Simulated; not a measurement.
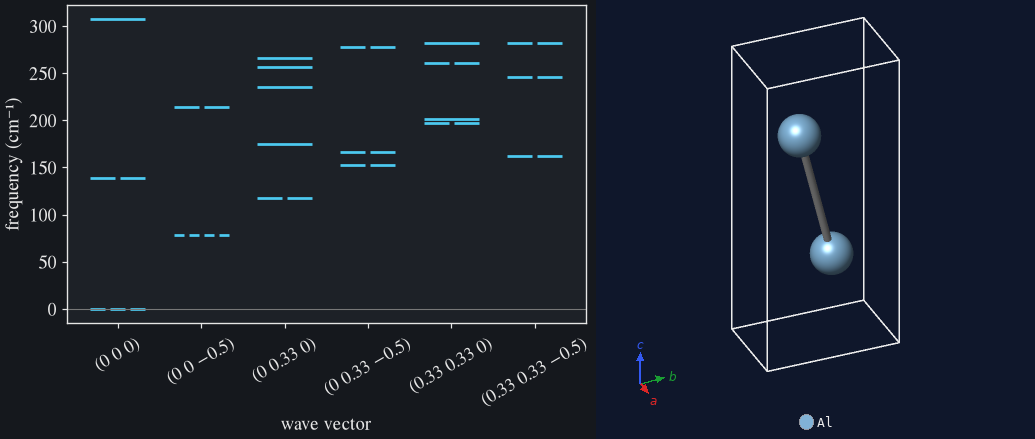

The picture above shows the phonon frequencies at several wave vectors (in fractions of the reciprocal vectors of the given cell) for Al, space group P6_3/mmc (No. 194). Imaginary frequencies are drawn as negative. The cell is drawn beside the plot.

Structure:
```
CELL_PARAMETERS angstrom
1.42740 -2.47231 0.00000
1.42740 2.47231 0.00000
0.00000 0.00000 4.72090
ATOMIC_POSITIONS crystal
Al 0.66667 0.33333 0.75000
Al 0.33333 0.66667 0.25000
```

How it was computed, with an electronic-structure code: harmonic phonon frequencies at the irreducible points of a q mesh with atoms at rest in the given cell, q in fractions of the reciprocal cell vectors, no long-range term at q = 0, imaginary frequencies are negative, the first points where there are many; plane waves with PAW datasets. Level: PBE, no spin polarisation.

wave cutoff 420 eV; k mesh 24×24×12; occupations Fermi–Dirac; smearing width 0.15 eV; pressure 0 GPa; phonon method linear response; q mesh 3×3×2.

### Is the structure dynamically stable by these modes?

No frequency is imaginary, so the structure is stable to these displacements at the wave vectors computed.

### Where does the highest mode lie?

The highest mode among the wave vectors computed lies at 307.4 cm⁻¹, at (0 0 0).

Note: metal sensitive to the k mesh; structure snapped to symmetry.

The computed values:

```json
{"at": "(0 0 0)", "frequency (cm⁻¹)": "0.0"}
{"at": "(0 0 0)", "frequency (cm⁻¹)": "0.0"}
{"at": "(0 0 0)", "frequency (cm⁻¹)": "0.0"}
{"at": "(0 0 0)", "frequency (cm⁻¹)": "138.9"}
{"at": "(0 0 0)", "frequency (cm⁻¹)": "138.9"}
{"at": "(0 0 0)", "frequency (cm⁻¹)": "307.4"}
{"at": "(0 0 -0.5)", "frequency (cm⁻¹)": "78.6"}
{"at": "(0 0 -0.5)", "frequency (cm⁻¹)": "78.6"}
{"at": "(0 0 -0.5)", "frequency (cm⁻¹)": "78.6"}
{"at": "(0 0 -0.5)", "frequency (cm⁻¹)": "78.6"}
{"at": "(0 0 -0.5)", "frequency (cm⁻¹)": "213.9"}
{"at": "(0 0 -0.5)", "frequency (cm⁻¹)": "213.9"}
{"at": "(0 0.33 0)", "frequency (cm⁻¹)": "117.2"}
{"at": "(0 0.33 0)", "frequency (cm⁻¹)": "118.7"}
{"at": "(0 0.33 0)", "frequency (cm⁻¹)": "175.3"}
{"at": "(0 0.33 0)", "frequency (cm⁻¹)": "235.5"}
{"at": "(0 0.33 0)", "frequency (cm⁻¹)": "256.4"}
{"at": "(0 0.33 0)", "frequency (cm⁻¹)": "266.6"}
{"at": "(0 0.33 -0.5)", "frequency (cm⁻¹)": "153.1"}
{"at": "(0 0.33 -0.5)", "frequency (cm⁻¹)": "153.1"}
{"at": "(0 0.33 -0.5)", "frequency (cm⁻¹)": "165.9"}
{"at": "(0 0.33 -0.5)", "frequency (cm⁻¹)": "165.9"}
{"at": "(0 0.33 -0.5)", "frequency (cm⁻¹)": "278.0"}
{"at": "(0 0.33 -0.5)", "frequency (cm⁻¹)": "278.0"}
{"at": "(0.33 0.33 0)", "frequency (cm⁻¹)": "196.9"}
{"at": "(0.33 0.33 0)", "frequency (cm⁻¹)": "196.9"}
{"at": "(0.33 0.33 0)", "frequency (cm⁻¹)": "201.7"}
{"at": "(0.33 0.33 0)", "frequency (cm⁻¹)": "260.4"}
{"at": "(0.33 0.33 0)", "frequency (cm⁻¹)": "260.4"}
{"at": "(0.33 0.33 0)", "frequency (cm⁻¹)": "281.7"}
{"at": "(0.33 0.33 -0.5)", "frequency (cm⁻¹)": "161.8"}
{"at": "(0.33 0.33 -0.5)", "frequency (cm⁻¹)": "161.8"}
{"at": "(0.33 0.33 -0.5)", "frequency (cm⁻¹)": "245.9"}
{"at": "(0.33 0.33 -0.5)", "frequency (cm⁻¹)": "245.9"}
{"at": "(0.33 0.33 -0.5)", "frequency (cm⁻¹)": "282.0"}
{"at": "(0.33 0.33 -0.5)", "frequency (cm⁻¹)": "282.0"}
```

The PBE phonon run behind this took 5 min of wall time on one thread of Arm Neoverse V2, with a peak memory of 1.8 GiB. The command was `dft run input.yaml --threads 1 --pin off --max-ram 2560MiB --backend cpu --events-out ev --progress --plain --runs-dir out`. The host was shared, so the time is rough. The program was a development build.
